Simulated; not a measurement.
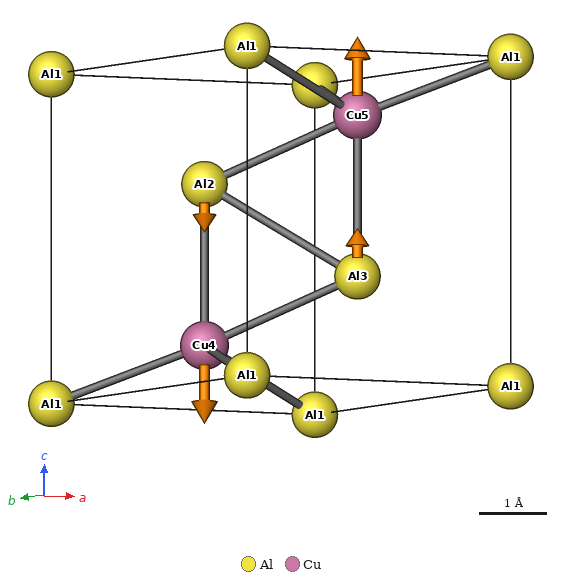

One vibrational mode of crystalline Al3Cu2 (a generated structure) at the zone centre. The orange arrows give the relative displacements of the atoms. Style: ball-and-stick. Shown: the cell of the calculation, from a free direction.

The calculation used DFT PBE, scalar-relativistic, plane waves, PAW.

Input
```yaml
crystal:
  lattice:
    - [4.144932433, 0.0, 0.0]
    - [-2.0724662165, 3.589616784, 0.0]
    - [0.0, 0.0, 5.0472411221]
  atoms:
    - { symbol: Al, position: [0.0, 0.0, 0.0] }
    - { symbol: Al, position: [0.3333333333, 0.6666666667, 0.6485288829] }
    - { symbol: Al, position: [0.6666666667, 0.3333333333, 0.3514711171] }
    - { symbol: Cu, position: [0.3333333333, 0.6666666667, 0.1592582039] }
    - { symbol: Cu, position: [0.6666666667, 0.3333333333, 0.8407417961] }
basis:
  ecutwfc: 420
kpoints:
  mp_grid: { grid: [12, 12, 8] }
hamiltonian:
  xc: pbe
scf:
  occupations: { method: fermi_dirac, width: 0.15 }
output:
  eigenvalues: true
phonons:
  method: dfpt
  eigenvectors: true
  qmesh: [2, 2, 1]
  temperatures: { t_max: 1000, t_step: 100 }
  qpath:
    path:
      - [[0.0, 0.0, 0.0], [0.5, 0.0, 0.0], [0.33333333, 0.33333333, 0.0], [0.0, 0.0, 0.0], [0.0, 0.0, 0.5], [0.5, 0.0, 0.5], [0.33333333, 0.33333333, 0.5], [0.0, 0.0, 0.5]]
      - [[0.5, 0.0, 0.5], [0.5, 0.0, 0.0]]
      - [[0.33333333, 0.33333333, 0.5], [0.33333333, 0.33333333, 0.0]]
    npoints: 8
```

Run as
```bash
dft run input.yaml --threads 1 --pin off --max-ram 2560MiB --backend cpu --events-out ev --progress --plain --runs-dir out
```

The frequencies depend somewhat on the k-mesh and the smearing.

What mode is this, and where does it lie in the spectrum?

This is the A₁g mode at 146 cm⁻¹, optical level 2 of 8, counted from below, Raman-active by symmetry. The Al (1a) atoms stay at rest; all motion is along c; atoms of one kind move against one another, with no net shift of any sublattice; the kinetic energy is shared as Cu 90 %, Al 10 %.

The PBE phonon run behind this needed 18 min (wall time) on one thread of Arm Neoverse V2, with a peak memory of 1.7 GiB. The host was shared, so the time is rough. The program was a development build.
